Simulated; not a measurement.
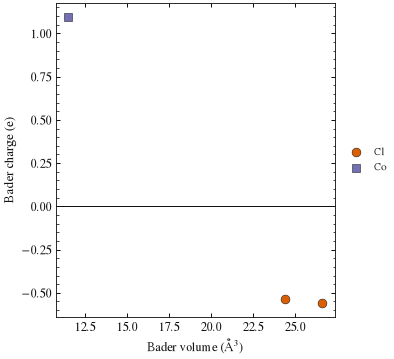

Bader charges of the atoms (positive: electrons lost), against the volumes of their basins. System: CoCl2, space group P1, 3 atoms in the cell, a distorted cell. Computed with an electronic-structure code: DFT with PBE, PAW plane waves, 6×6×3 k mesh, 420 eV cutoff.

The Bader charges are Co +1.09 e and Cl −0.55 e. Electrons move from Co to Cl, 1.1 e a cell. Cl has the largest basins, 25.5 Å³ on average, and Co the smallest, 11.5 Å³.

The run is magnetic, with a net spin moment of 3.0 μB a cell, so time reversal doesn't pair the spinor levels. The atoms aren't at rest in this cell (largest force 1.3 eV/Å), so the relaxed material can differ.

Timing: the run behind this took 49 s of wall time on 2 threads of Intel Xeon Platinum 8175M (Skylake/Cascade Lake). Shared host; development build.
